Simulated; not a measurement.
## TiRh: band-structure calculation

TiRh (P4/mmm, 2 atoms in the cell), computed with DFT, LDA, PAW with the program's default frozen-core files, scalar-relativistic, no spin polarisation.

It belongs to a series of runs on one base structure; here: volume scaled by 0.9, PAW files.

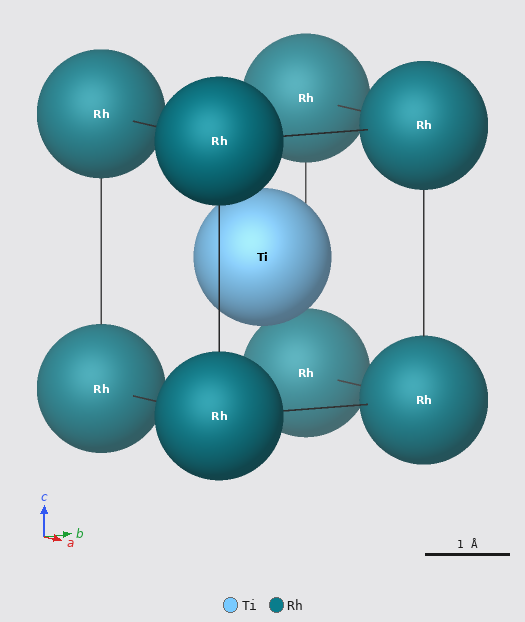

**Figure 1.** The structure as given in the input (spheres-only view of the cell of the calculation, seen at an oblique angle).

### Results in brief

- outcome: converged
- space group (tolerance 0.01 Å): P4/mmm (123)
- electrons treated: 29
- free energy: −8730.4435 eV
- Fermi energy: 20.481 eV
- pressure: 10.75 GPa
- field gradient V_zz (10²¹ V/m²): Ti −0.97, Rh 4.44
- electronic character: metal
- largest force (length of the vector): under 0.001 eV/Å
- hardware: 1 thread of Intel Xeon (Granite Rapids), 12 GiB of memory available, shared host
- wall time: 3.9 s
- peak memory: 0.42 GiB

### Remarks

The program warns: the field gradients leave out spin–orbit coupling. The cell is under a pressure of 10.7 GPa at this level, so it is not at its volume of zero pressure.

### Input
```yaml
crystal:
  lattice:
    - [2.8410417492, 0.0, 0.0]
    - [0.0, 2.8410417492, 0.0]
    - [0.0, 0.0, 3.334980288]
  atoms:
    - { symbol: Ti, position: [0.5, 0.5, 0.5] }
    - { symbol: Rh, position: [0.0, 0.0, 0.0] }
kpoints:
  mp_grid: { grid: [12, 12, 11] }
  band_path:
    path:
      - [0.0, 0.0, 0.0]
      - [0.0, 0.5, 0.0]
      - [0.5, 0.5, 0.0]
      - [0.0, 0.0, 0.0]
      - [0.0, 0.0, 0.5]
      - [0.0, 0.5, 0.5]
      - [0.5, 0.5, 0.5]
      - [0.0, 0.0, 0.5]
      - [0.0, 0.5, 0.0]
    npoints: 6
scf:
  occupations: { method: fermi_dirac, width: 0.05 }
hamiltonian:
  xc: lda
  pseudopotentials: { kind: paw }
output:
  forces: true
  stress: true
  eigenvalues: true
  efg: { contact_densities: true }
  populations: true
```

Launched with:
```bash
dft run input.yaml --threads 1 --pin off --max-ram 2048MiB --backend cpu --events-out ev --progress --plain --runs-dir out
```

### The program's output
```
Rh: output.efg is read without spin–orbit coupling, which moves field gradients at and beside such atoms by some per cent and up to a factor of two; PAW files take it under magnetization.noncollinear and magnetization.spin_orbit
Engine: dft, x86_64-unknown-linux-gnu
Pseudopotentials: kind: paw
Pseudopotential: Ti, paw, valence charge 12, recommended cutoff 420 eV (normal), Ti.paw
Pseudopotential: Rh, paw, valence charge 17, recommended cutoff 420 eV (normal), Rh.paw
Functional definition: SPW92
  exchange = slater_x
  correlation = pw_c
Crystal: 2 atoms, lattice volume = 26.918 Å³
Basis set: ecut = 420 eV, 527 PW (Γ)
Bands: 19, of which v1, the nominal top of the filled ones, is band 15 counted from 1 (14 counted from 0)
Symmetry: 16 space group operations
Space group: P4/mmm (ITA 123), of the structure as read, at distance tolerance 3.0e-5 Å
k-points: 168 of 1584
Non-local potential: Ti, projectors of the file, l = 0: 3, l = 1: 2, l = 2: 3, l = 3: 1
Non-local potential: Rh, projectors of the file, l = 0: 3, l = 1: 2, l = 2: 2, l = 3: 1
PAW form: soft (Blöchl's): semilocal exchange-correlation on the pseudo side does not see the compensation charge
PAW frozen core: Ti, regenerated for the run's functional, and the local potential with it (the file was generated under x = pbe(κ = 0.804, μ = 0.2195149727645171), c = pbe(β = 0.06672455060314922))
PAW frozen core: Rh, regenerated for the run's functional, and the local potential with it (the file was generated under x = pbe(κ = 0.804, μ = 0.2195149727645171), c = pbe(β = 0.06672455060314922))
PAW one-centre angular grid: Ti, 590 points (default); XC on 64 Gauss nodes
PAW one-centre angular grid: Rh, 590 points (default); XC on 64 Gauss nodes
Initial density: superposition of atomic densities (neutral atoms: chi_scale 0, normalization atom), corrected by the library's trained network
Initial wavefunctions: pseudopotential atomic-orbital guess
Functional: x = slater, c = lda
SCF iter   1: F=—  HF=-8730.448657 eV  |F-HF|=—  |Δ(HF+E_count)|=         —  Δρ=1.10e-2  dr2=2.99e-2  ethr=1.77e-3  ⟨swp⟩=4.2  Hψ=12589  notcnv=0
preconditioner: auto → none  [metal: Δε(μ)=0.018 eV  Ē_g=5.218 eV  σ=0.050 eV  W_gap=0.09  n_scr=6 (ndim 8)  ℏωp=25.8 eV  f_vac=0.000  D(μ)=2.23/eV (n_scr^D=28)  sad-step TF]
SCF iter   2: F=—  HF=-8730.445195 eV  |F-HF|=—  |Δ(HF+E_count)|=   3.46e-3  Δρ=5.99e-3  dr2=1.05e-2  ethr=1.03e-4  ⟨swp⟩=2.0  Hψ=5180  notcnv=0  defer=3
SCF iter   3: F=—  HF=-8730.443574 eV  |F-HF|=—  |Δ(HF+E_count)|=   1.62e-3  Δρ=1.00e-3  dr2=4.44e-4  ethr=3.63e-5  ⟨swp⟩=1.8  Hψ=3831  notcnv=0  defer=3
SCF iter   4: F=—  HF=-8730.443538 eV  |F-HF|=—  |Δ(HF+E_count)|=   3.53e-5  Δρ=2.55e-4  dr2=1.31e-5  ethr=1.53e-6  ⟨swp⟩=1.9  Hψ=3747  notcnv=0  defer=3
SCF iter   5: F=—  HF=-8730.443535 eV  |F-HF|=—  |Δ(HF+E_count)|=   3.14e-6  Δρ=4.36e-5  dr2=2.50e-7  ethr=4.52e-8  ⟨swp⟩=2.3  Hψ=4812  notcnv=0  defer=3
SCF iter   6: F=-8730.443535 eV  HF=-8730.443535 eV  |F-HF|=5.46e-9  |Δ(HF+E_count)|=   4.24e-9  Δρ=5.67e-6  dr2=6.24e-9  ethr=3.45e-10  ⟨swp⟩=4.5  Hψ=12376  notcnv=0
SCF 1 converged in 6 iterations: F = -8730.443535 eV  dr2 = 6.24e-9
  greatest PAW one-centre occupation: 1.000 electrons in one spin orbital (limit 2), on the Rh atom at site 1 (counted from 0), in its partial waves of l = 0
NSCF: frozen V_eff on 49 k-points
SCF converged after 6 iterations
Free energy (F): -8730.443535 eV
Harris-Foulkes:  -8730.443535 eV  (|F-HF|=5.46e-9)
Internal energy: -8730.425801 eV  (E = F + TS)
E sigma→0 (E₀):  -8730.434668 eV
Entropy (-TS):   -0.017734 eV (-8.867 meV/atom)
Fermi energy:    20.481389 eV
--- Per-component energies (eV) ---
  E_band       = -200.298893
  E_kinetic    = 852.957365
  E_local      = -2299.129795  (includes V_loc(G=0)·N_el)
  E_nonlocal   = 371.576568
  E_hartree    = 862.283815
  E_xc         = -320.553127
  E_vxc        = -404.096458  (∫ρ·V_xc dr)
  E_paw        = -4463.114796  (= ΣΔE_a)
  E_vpaw       = -446.178465  (= ΣTr[D̂ρ^β])
  E_aug_tail   = 0.000869  (compensation charges beyond the density's cutoff)
  E_ewald      = -3735.395131
  E_core_change = 0.948433  (= ΣΔE_core)
  E_smearing   = -0.017734  (= −TS)
  E_closure    = -0.000000  (closes the sum)
  Σ components = -8730.443535   (vs F -8730.443535, Δ=0.00e0)
--- Forces (eV/Å), atoms counted from 1 ---
  atom   1  Ti     0.00000000     0.00000000     0.00000000
  atom   2  Rh     0.00000000     0.00000000     0.00000000
  max |Σ_I F_I| component: 2.84e-29 eV/Å
--- Stress (GPa, compression-positive) ---
       10.744933       0.000000       0.000000
        0.000000      10.744933       0.000000
        0.000000       0.000000      10.747406
  P = ⅓ Tr σ = 10.7458 GPa (107.458 kbar)
--- PAW observables at the nuclei: V_zz in 10²¹ V/m², potentials from the cell's mean, atoms counted from 1 ---
  atom   1  Ti V_zz =    -0.971901   η = 0.0000   by run symmetry: allowed
            electrostatic potential = -2539.318465 V   contact ρ = 56426.964665 e/Å³
  atom   2  Rh V_zz =    +4.440011   η = 0.0000   by run symmetry: allowed
            electrostatic potential = -7027.235353 V   contact ρ = 786639.320689 e/Å³
--- Band table (eV; the first three rows and the last of 168) ---
  k-point 0: bands = ["-58.3575", "-36.0982", "-26.3349", "-26.2318", "-26.2318", "-12.6256", "-12.4355", "-12.4355", "12.7106", "14.5813", "14.7813", "17.8215", "17.8215", "18.8837", "20.6479", "22.0151", "23.4993", "23.6690", "23.6690"]
  k-point 1: bands = ["-58.3573", "-36.0983", "-26.3362", "-26.2314", "-26.2314", "-12.6374", "-12.4363", "-12.4363", "12.8536", "14.6747", "14.8373", "17.8446", "17.8446", "18.9113", "20.5268", "21.9661", "23.4517", "23.4698", "23.4698"]
  k-point 2: bands = ["-58.3567", "-36.0986", "-26.3397", "-26.2302", "-26.2302", "-12.6688", "-12.4383", "-12.4383", "13.2634", "14.9419", "14.9977", "17.9119", "17.9119", "18.9879", "20.1962", "21.7919", "22.9796", "22.9796", "23.3218"]
  k-point 167: bands = ["-58.3166", "-35.9761", "-26.4356", "-26.4356", "-26.3202", "-12.8619", "-12.8619", "-12.6605", "15.6749", "16.3536", "16.3536", "17.9063", "18.9274", "18.9274", "19.5315", "20.4049", "22.9707", "23.9773", "29.9793"]
--- Löwdin populations: 2 sites ---
  site symbol       q [e]
     0     Ti     11.7159
     1     Rh     17.0700
  spilling = 0.007382 (of n_electrons = 29.000000)
```

### File populations.tsv
```
# site	symbol	l	j	q
# orbitals = lowdin
# n_electrons = 29.000000
# spilling = 0.007382
0	Ti	0_3S	-	1.903004
0	Ti	0_4S	-	0.863092
0	Ti	1_3P	-	5.989862
0	Ti	2_3D	-	2.959946
1	Rh	0_4S	-	1.982508
1	Rh	0_5S	-	0.823455
1	Rh	1_4P	-	5.984908
1	Rh	2_4D	-	8.279162
```

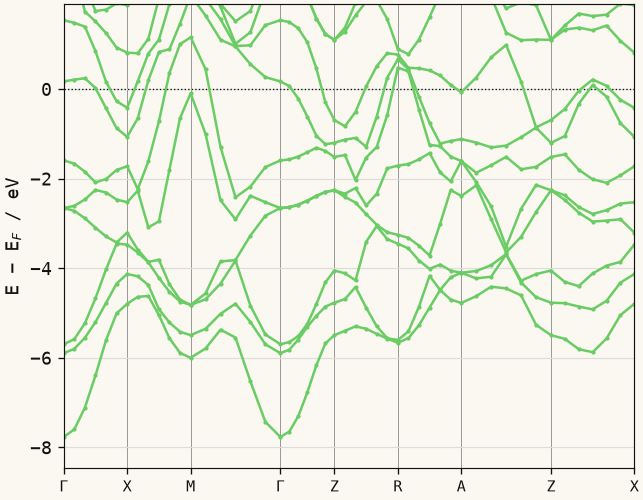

**Figure 2.** Band structure along Γ–X–M–Γ–Z–R–A–Z–X, with energies from the Fermi level. Bands cross the Fermi level: a metal at this level of theory.
